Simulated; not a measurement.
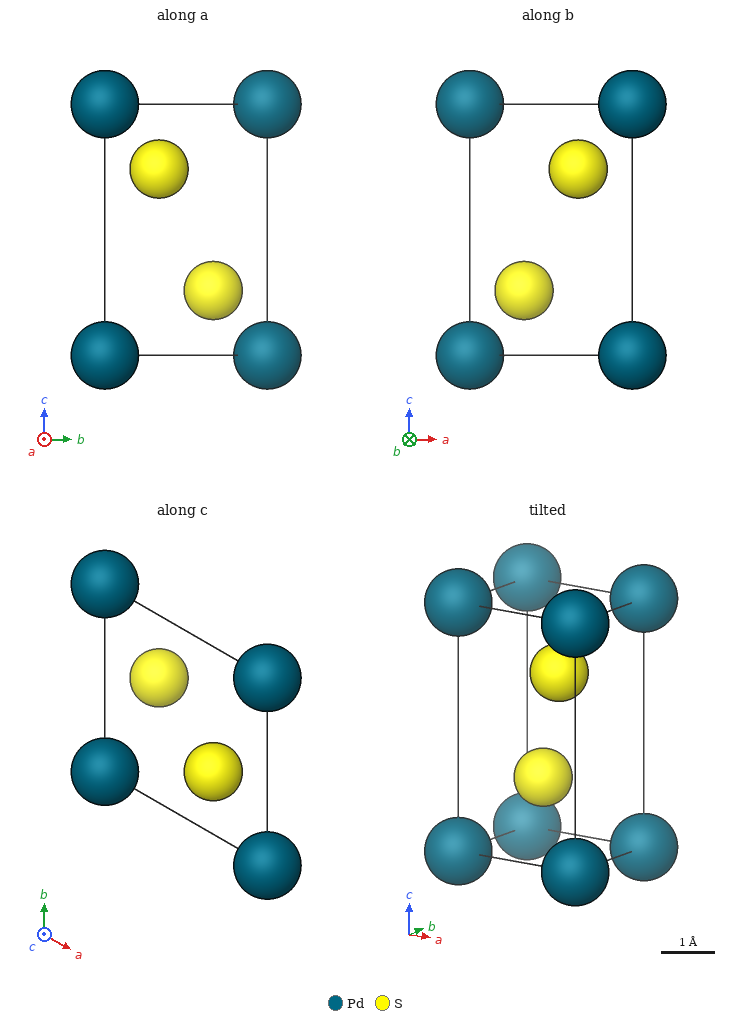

Drawn in the spheres-only manner and seen along the a axis, along the b axis, along the c axis and slightly off an axis. One conventional unit cell is framed, with atoms on its boundary repeated.

Lattice parameters: a = 3.560 Å, b = 3.560 Å, c = 4.767 Å, α = 90.00°, β = 90.00°, γ = 120.00°.

**Express the structure as a table of Wyckoff sites, with free fractional coordinates to two decimals.**

Space group P-3m1 (No. 164).
```json
{"atom": "Pd", "site": "1a", "x": "0.00", "y": "0.00", "z": "0.00"}
{"atom": "S", "site": "2d", "x": "0.3333", "y": "0.6667", "z": "0.26"}
```

The model was built from a structure type filled with these elements by a generator (whether the compound takes this form wasn't checked). Earlier steps of the study may have refined or changed the cell and positions. The program was used for an electronic-structure calculation on it.

The r2SCAN single point behind this (3 atoms in its input) took 2.1 s on 4 threads of Arm Neoverse N1, with a peak memory of 0.44 GiB. The host was shared, and the program was a development build.
